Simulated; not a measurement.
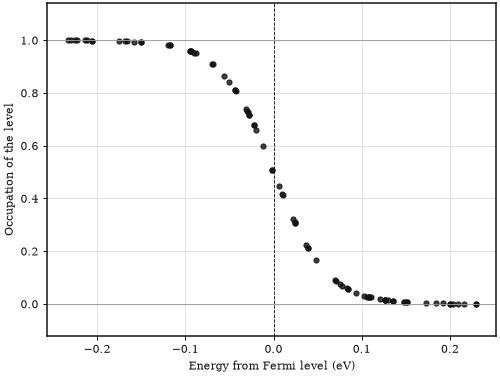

Occupations of the one-electron levels of the k mesh against their energy, from a run on WSeS, space group P6_3/mmc, 6 atoms in the cell, LiBC-194 type type, with the program.

**Which smearing scheme was used (Fermi-Dirac, Gaussian, Methfessel-Paxton or cold), and about what width?**

Fermi-Dirac smearing with a width of 0.03 eV. The occupations stay between 0 and 1 and have long exponential tails; the slope at the Fermi level is 1/(4 × width).

Time and hardware: the r2SCAN+rVV10 single point behind this (6 atoms in its input) took 26 s on 2 threads of Arm Neoverse V2, with a peak memory of 0.93 GiB. The host was shared, and the program was a development build.
